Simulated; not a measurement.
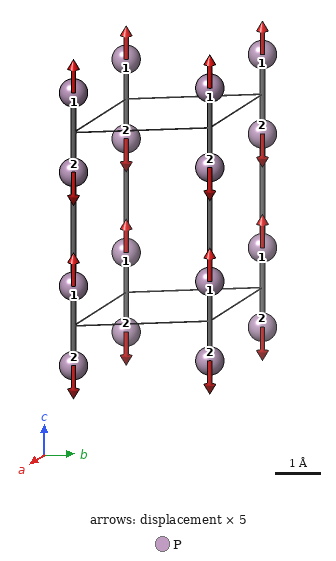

A relaxation of crystalline P (a generated structure, set up in P6/mmm) (coarse preliminary run). The starting structure is drawn; red arrows show the displacements (the part carried along by the change of the cell is left out), magnified 5 times.

A ball-and-stick model of the cell of the calculation, seen slightly off an axis.

Level of theory: DFT PBE, scalar-relativistic, plane waves, PAW.

Input file:
```yaml
crystal:
  lattice:
    - [3.10050507, 0.0, 0.0]
    - [-1.55025254, 2.68511616, 0.0]
    - [0.0, 0.0, 4.52190837]
  atoms:
    - { symbol: P, position: [0.0, 0.0, 0.20558736] }
    - { symbol: P, position: [0.0, 0.0, 0.79441264] }
basis:
  ecutwfc: 420
kpoints:
  mp_grid: { grid: [6, 6, 4] }
hamiltonian:
  xc: pbe
scf:
  occupations: { method: gaussian, width: 0.1 }
  lower_state_search: "off"
output:
  forces: true
  stress: true
  eigenvalues: true
relax:
  adjacent_minimum: "off"
  f_tol: 0.04
  max_steps: 70
  cell: { stress_tol: 0.4 }
```

Run as
```bash
dft run input.yaml --threads 1 --pin off --max-ram 2048MiB --backend cpu --events-out ev --progress --plain --runs-dir out
```

> What did the optimiser do to the structure, and how much energy did it gain?

After 9 accepted moves (12 points after the start) the energy has fallen by 786 meV per atom. The largest force component goes from 5.8 to 0.00011 eV/Å. The pressure goes from 11.67 to 0.02 GPa. The line search rejected the trial steps at points 6, 8 of the run, counted from 0. The SCF was repeated once at an unchanged geometry on a basis and grid sized afresh for the cell, which shifted the energy by less than 0.05 meV per atom at most. The largest moves relative to the cell, 0.16 Å, are those of P1 and P2. P1 goes along +c. The volume changes by −21.7 %, with a = b 3.101 → 2.652 Å (−14.5 %), c 4.522 → 4.844 Å (+7.1 %). Among the contacts that change: P1–P2 1.859 → 2.310 Å, P1–P1 3.101 → 2.652 Å, P1–P2 (another image) 2.663 → 2.534 Å. The space group stays P6/mmm (No. 191). Cost: 7.9 s on 1 thread of Arm Neoverse V2 (shared host), peak memory 0.27 GiB.
